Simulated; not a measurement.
**AlAs: density, localisation and related maps**

The calculation's input:

```
crystal:
  lattice:
    - [0.0, 2.838924638, 2.838924638]
    - [2.9808708699, 0.0, 2.838924638]
    - [2.9808708699, 2.838924638, 0.0]
  atoms:
    - { symbol: Al, position: [0.0, 0.0, 0.0] }
    - { symbol: As, position: [0.25, 0.25, 0.25] }
kpoints:
  mp_grid: { grid: [8, 8, 8] }
  band_path:
    path:
      - [0.0, 0.0, 0.0]
      - [-0.5, -0.5, 0.0]
      - [-0.375, -0.375, 0.25]
      - [-0.375, 0.0, 0.375]
      - [0.0, 0.0, 0.5]
      - [-0.5, -0.25, 0.25]
    npoints: 1
hamiltonian:
  xc: r2scan
scf:
  occupations: { method: fixed }
  n_extra_bands: 4
output:
  forces: true
  stress: true
  eigenvalues: true
  write_density: true
  write_potential: true
  elf: true
  volumetric_format: npy
```

Command:

```sh
dft run input.yaml --threads 2 --pin off --max-ram 2211MiB --backend cpu --events-out ev --progress --plain --runs-dir out
```

Below, planes, directions and counts refer to the conventional cell (a = 4.01 Å, b = 4.01 Å, c = 5.96 Å, α = 90.00°, β = 90.00°, γ = 90.00°).

Space group I-4m2; started from the zincblende prototype, which need not be the ambient phase; changed on purpose from its base cell (uniaxial x strain +5.0%); computed pressure about −3 GPa in this cell.

All numbers below come from an electronic-structure code, DFT, r2SCAN, plane waves, PAW.

In a PAW calculation such maps are meaningful between the atoms, not at the nuclei.

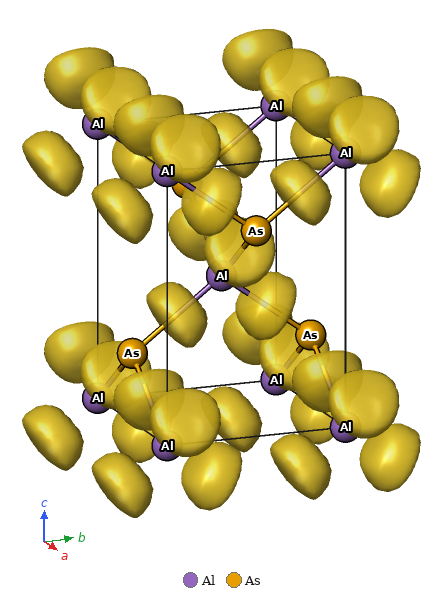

Figure 1. Isosurface of the electron localisation function at 0.75 (yellow), seen slightly off an axis. Only the valence region is drawn (cores and ρ < 0.01 e/Å³ removed). Sticks mark near contacts.

**Identify the bonds, lone pairs and shells in this picture.**

At this value the surface marks out eight regions between bonded Al–As atoms (shared pairs), counted in one cell of 4 atoms. Regions shared between cells count once. Along the contacts the grid gives the following. Al–As (2.50 Å): the ELF peaks at about 0.95 between the atoms; a shared electron pair.

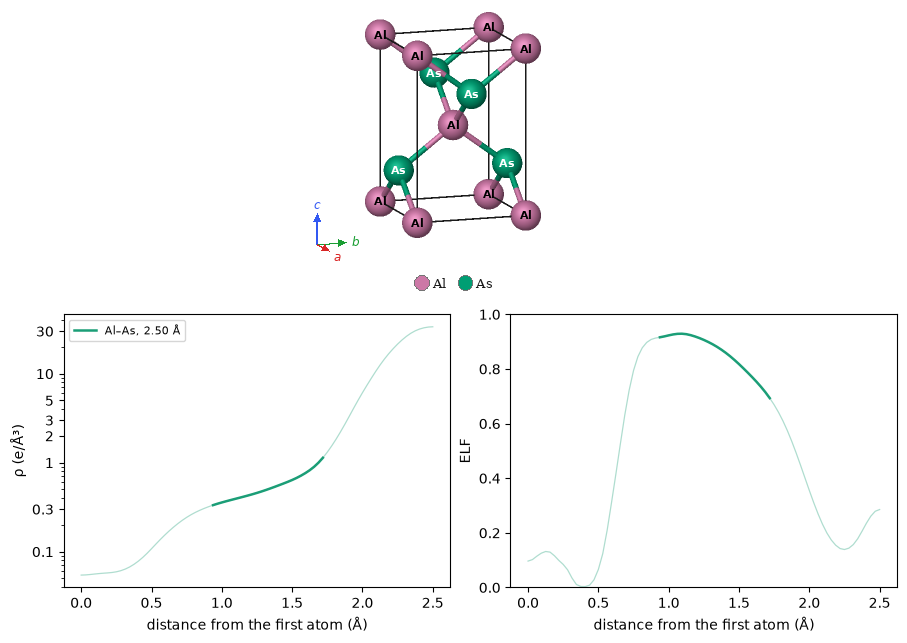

Figure 2. Valence electron density and electron localisation function along straight lines between neighbouring atoms. Thin, pale parts lie inside the atomic spheres. The structure is drawn too.

**What can be read from the curves?**

Al–As (2.50 Å): ρ is about 0.46 e/Å³ halfway; the ELF peaks at about 0.95 between the atoms (a covalent bond).

**Metal or insulator at this level of theory?**

It is gapped, with a Kohn–Sham gap of 1.7 eV at the computed k-points (the band edges may lie off the mesh, which would make the gap smaller).

The r2SCAN single point behind this (2 atoms in its input) took 12 s on 2 threads (processor not recorded). The program was a development build.
